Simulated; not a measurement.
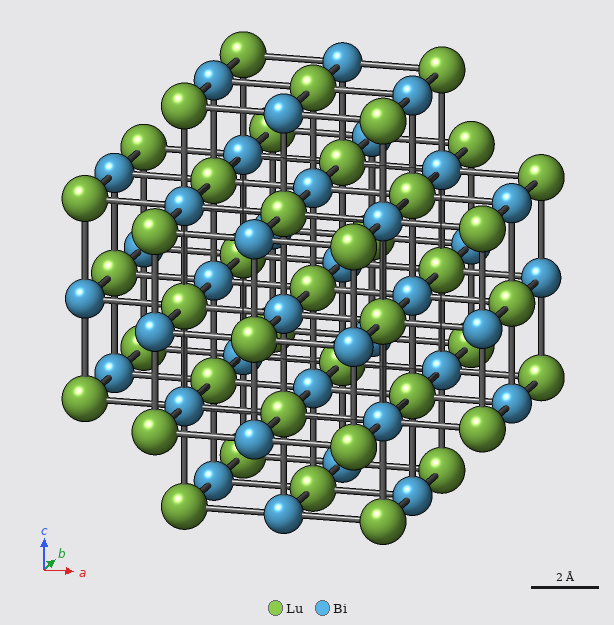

This ball-and-stick model is shown slightly off an axis. Thin lines show the conventional unit cell, with boundary atoms drawn in all their periodic places. Atoms just outside the outline that bond to atoms inside are added.

LuBi, rock salt (NaCl type), space group Fm-3m (No. 225), a = 6.230 Å, b = 6.230 Å, c = 6.230 Å, α = 90.00°, β = 90.00°, γ = 90.00°. The model was built from a structure type filled with these elements by a generator (whether the compound takes this form wasn't checked). Earlier steps of the study may have refined or changed the cell and positions. The program was used for an electronic-structure calculation on it.

This one geometry was computed with an electronic-structure code (DFT, plane waves, PAW) at five levels of theory: PBEsol, r2SCAN, LDA, PBE and PBE with spin-orbit coupling.

**Which level gives the highest pressure at this volume, and what does that say about its equilibrium volume?**

Highest: PBE (0.1 GPa) and PBE with spin-orbit coupling (-0.3 GPa), which points to the largest equilibrium volume. Lowest, with the smallest volume: LDA (-4.7 GPa). Levels within 0.5 GPa of each other can't be told apart.

**How does the band gap change with the level of theory?**

All levels give a metal.

**Collect the results in a table.**

| level | cutoff (eV) | k-mesh of the run's cell | gap (eV) | pressure (GPa) |
| --- | --- | --- | --- | --- |
| PBEsol | 420 | 10×10×10 | metal | -2.7 |
| r2SCAN | 500 | 10×10×10 | metal | -0.8 |
| LDA | 420 | 10×10×10 | metal | -4.7 |
| PBE | 420 | 10×10×10 | metal | 0.1 |
| PBE with spin-orbit coupling | 420 | 10×10×10 | metal | -0.3 |

Gaps are taken on the k-mesh or band path of each run.

Wall-clock times with 2 atoms in the input: LDA single point, 2.4 s; PBEsol single point, 2.5 s; PBE single point, 2.9 s; r2SCAN single point, 6.8 s; PBE single point with spin-orbit coupling, 20 s. They ran on 2 threads of Arm Neoverse V2. Launch command: `dft run input.yaml --threads 2 --pin off --max-ram 2662MiB --backend cpu --events-out ev --progress --plain --runs-dir out`. This isn't a like-for-like benchmark. The hosts were shared with other jobs. The program was a development build.
